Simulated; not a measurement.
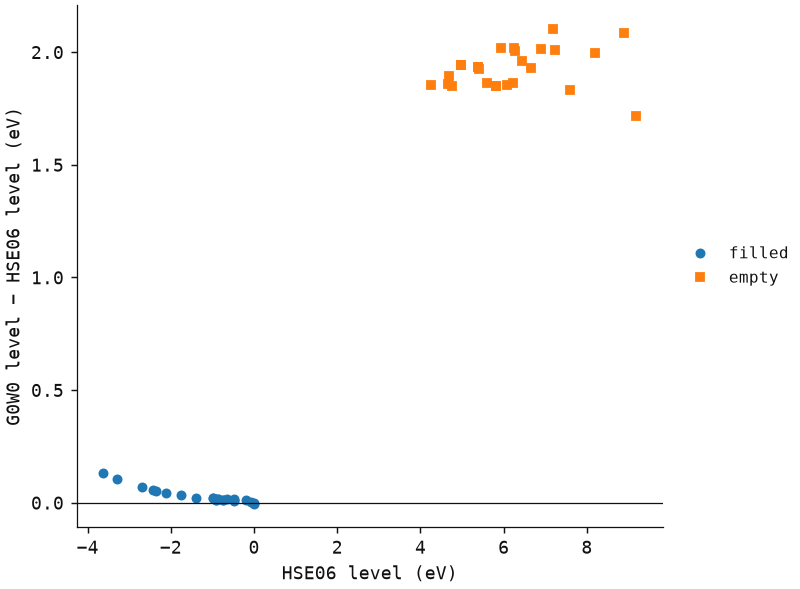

Change of each level from HSE06 to G0W0 against its HSE06 energy, both sets counted from their own valence top.

System: NaH, space group P6_3/mmc (No. 194), 4 atoms in the cell, relaxed with r2SCAN; a = 3.953 Å, c = 4.828 Å (hexagonal axes). Starting point: HSE06, built-in PAW set, no spin polarisation, no spin-orbit coupling, 6×6×4 k mesh, 420 eV cutoff, fixed occupations. Many-body step: G0W0 with empty bands 245, screening cutoff 140 eV and frequency treatment contour deformation.

Q: What does G0W0 do to the gap?

A: Over the k points that were corrected, the smallest gap goes from 4.26 eV in HSE06 ((0.00, 0.17, 0.00) to K) to 6.12 eV in G0W0 ((0.00, 0.17, 0.00) to K), a change of +1.86 eV (+44 %).

Q: Is the valence band stretched or squeezed?

A: Down to 3.6 eV under the top, deeper filled levels rise against the top by about 0.03 eV for each eV of depth, so the valence band is squeezed by about 3 %.

Q: What are the quasiparticle weights at the band edges?

A: The quasiparticle weight (renormalisation factor) lies between 0.78 and 0.84 for the top filled and first empty levels.

| k point | HSE06 direct gap (eV) | G0W0 direct gap (eV) |
| --- | --- | --- |
| K | 5.26 | 7.09 |
| L | 5.88 | 7.81 |
| (0.00, 0.17, 0.00) | 6.25 | 8.27 |

The PAW data sets were made with another functional. The usual form of NaH is rocksalt. Bands, cutoffs and mesh are finite, so these values aren't at the basis limit.

Run time: the run behind this (4 atoms in its input) needed 5.1 min on 2 threads of Arm Neoverse V2, with a peak memory of 1.5 GiB. The command was `dft run input.yaml --threads 2 --pin off --max-ram 3686MiB --backend cpu --events-out ev --progress --plain --runs-dir out`. The host was shared, so the time is rough. The program was a development build.
